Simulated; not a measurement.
This input was run:

```
crystal:
  lattice:
    - [0.0, 2.9675351118, 2.9675351118]
    - [2.9675351118, 0.0, 2.9675351118]
    - [2.9675351118, 2.9675351118, 0.0]
  atoms:
    - { symbol: Ca, position: [0.0, 0.0, 0.0] }
    - { symbol: Se, position: [0.5, 0.5, 0.5] }
kpoints:
  mp_grid: { grid: [6, 6, 6] }
  band_path:
    path:
      - [0.0, 0.0, 0.0]
      - [0.5, 0.0, 0.5]
      - [0.625, 0.25, 0.625]
      - [0.375, 0.375, 0.75]
      - [0.5, 0.5, 0.5]
      - [0.5, 0.25, 0.75]
      - [0.0, 0.5, 0.5]
    npoints: 1
hamiltonian:
  xc: hse06
scf:
  occupations: { method: fixed }
  n_extra_bands: 4
output:
  forces: true
  stress: true
  eigenvalues: true
```

Launched with:
```bash
dft run input.yaml --threads 2 --pin off --max-ram 2211MiB --backend cpu --events-out ev --progress --plain --runs-dir out
```

What will the density of states look like?

There is a gap; over the k points computed it is 3.00 eV (indirect; the smallest direct gap is 4.03 eV). The upper group of valence states starts about 3.5 eV under the valence-band top, with a gap beneath it; it holds about 6 electrons a cell. Within the window shown, the tallest peak of the filled states lies 1.2 eV under the valence-band top, at about 3.9 states per eV and cell.

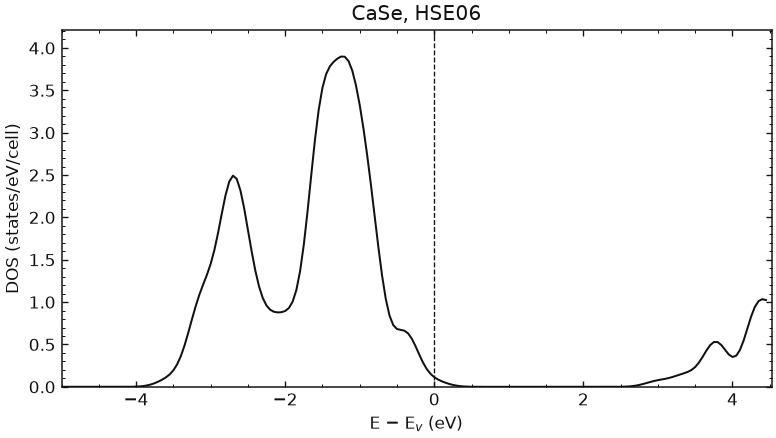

Density of states. Energies are counted from the top of the valence band. The curve is built from the levels of the k mesh with Gaussians 0.4 eV wide, which also blur the band edges.

Time and hardware: the HSE06 single point behind this (2 atoms in its input) took 59 s of wall time on 2 threads of Arm Neoverse V1. The host was shared, and the program was a development build.
